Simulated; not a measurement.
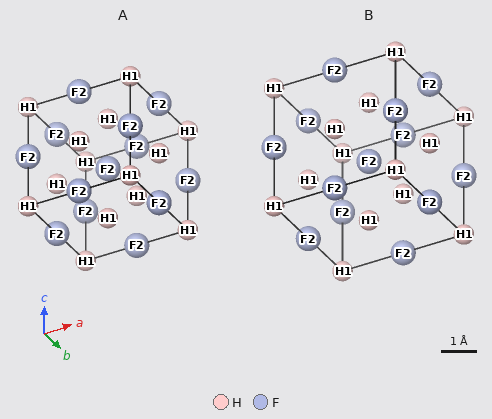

Two geometries of solid HF (built on the LiH-225 type type), drawn at one scale. One is the start of a relaxation, the other its converged end. A ball-and-stick model of the conventional cell (4 times the calculation's cell), seen from a free direction. Lengths and directions refer to the drawn axes.

These are results of DFT, PBEsol, plane waves, PAW, not measurements. (plane-wave cutoff 420 eV; k-point mesh 8 × 8 × 8; occupations fermi dirac; smearing width 0.03 eV; no spin polarisation; cell and atoms relaxed; force threshold 0.01 eV/Å; at most 120 steps)

**Which of the two is the end point?**

Structure A is the relaxed one. The energy falls by 450 meV per atom in 8 accepted moves (11 points after the start). All forces vanish by symmetry, so only the cell relaxes. Pressure: −26.73 GPa at the start and −0.01 GPa at the end. The SCF was repeated 3 times at an unchanged geometry on a basis and grid sized afresh for the cell, which shifted the energy by 3.4 meV per atom at most. The atoms keep their places relative to the cell (all moves are under 0.005 Å). Cell: a = b = c 4.086 → 3.439 Å (−15.8 %). Volume −40.4 %. The space group stays Fm-3m (No. 225).

A run of the PBEsol relaxation behind this (2 atoms in its input) took 3 s of wall time on 2 threads of Arm Neoverse V1, with a peak memory of 0.25 GiB. The command was `dft run input.yaml --threads 2 --pin off --max-ram 2211MiB --backend cpu --events-out ev --progress --plain --runs-dir out`. The host was shared, so the time is rough. The program was a development build.
